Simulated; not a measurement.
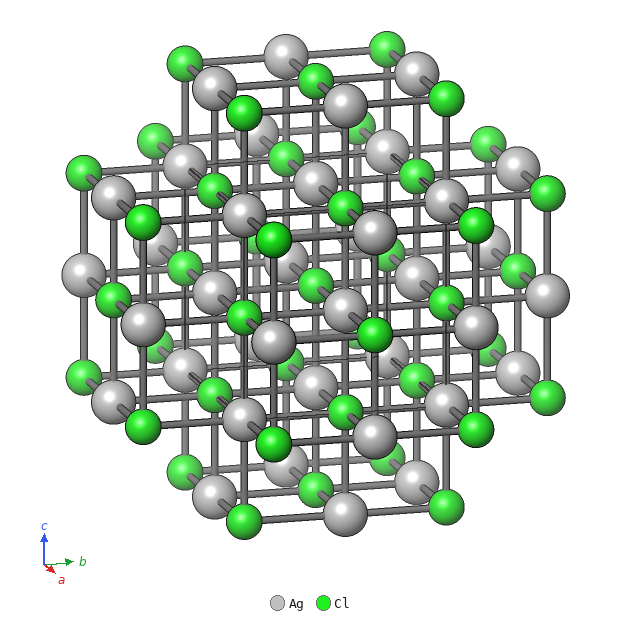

Ball-and-stick representation of a periodic structure, projected slightly off an axis. The frame is the conventional unit cell; atoms at its boundary are shown with their periodic copies. Atoms outside the box are added where they are bonded to one inside.

AgCl, rock salt (NaCl type), space group Fm-3m (No. 225), a = 5.546 Å, b = 5.546 Å, c = 5.546 Å, α = 90.00°, β = 90.00°, γ = 90.00°. The structure comes from a structure type filled with these elements by a generator (whether the compound takes this form wasn't checked). Earlier steps of the study, as a rule a relaxation of our own, may have changed the cell and positions, so they can lie some per cent off the listed ones. It went into a calculation with the program.

This one geometry was computed with an electronic-structure code (DFT, plane waves, PAW) at five levels of theory: PBE, r2SCAN, PBE with spin-orbit coupling, PBE0 and HSE06. It was relaxed beforehand with r2SCAN.

**Which level gives the highest pressure at this volume, and what does that say about its equilibrium volume?**

Highest: PBE (1.6 GPa), PBE with spin-orbit coupling (1.6 GPa), PBE0 (1.3 GPa) and HSE06 (1.4 GPa), which points to the largest equilibrium volume. Lowest, with the smallest volume: r2SCAN (0.0 GPa). Levels within 0.5 GPa of each other can't be told apart.

**How does the band gap change with the level of theory?**

PBE with spin-orbit coupling: a gap of 0.87 eV, indirect; PBE: a gap of 0.91 eV, indirect; r2SCAN: a gap of 1.48 eV, indirect; HSE06: a gap of 2.41 eV, indirect; PBE0: a gap of 3.11 eV, indirect.

**Collect the results in a table.**

| level | cutoff (eV) | k-mesh of the run's cell | gap (eV) | pressure (GPa) |
| --- | --- | --- | --- | --- |
| PBE | 420 | 8×8×8 | 0.91 | 1.6 |
| r2SCAN | 500 | 8×8×8 | 1.48 | 0.0 |
| PBE with spin-orbit coupling | 420 | 8×8×8 | 0.87 | 1.6 |
| PBE0 | 420 | 6×6×6 | 3.11 | 1.3 |
| HSE06 | 420 | 6×6×6 | 2.41 | 1.4 |

Gaps are taken on the k-mesh, the band path or extra points of each run.

Run times: 5 timed runs behind this (inputs of 2 atoms) needed 1.4 to 73 s of wall time each (median 4.8 s), on 2 threads of AMD EPYC 7R43 (Zen 3). Of these: PBE band structure, 1.4 s; r2SCAN single point, 2.3 s; PBE0 single point, 71 s; HSE06 single point, 73 s. Launch command: `dft run input.yaml --threads 2 --pin off --max-ram 2211MiB --backend cpu --events-out ev --progress --plain --runs-dir out`. Each time covers all that its run computed. The hosts were shared, so the times are rough. The program was a development build.
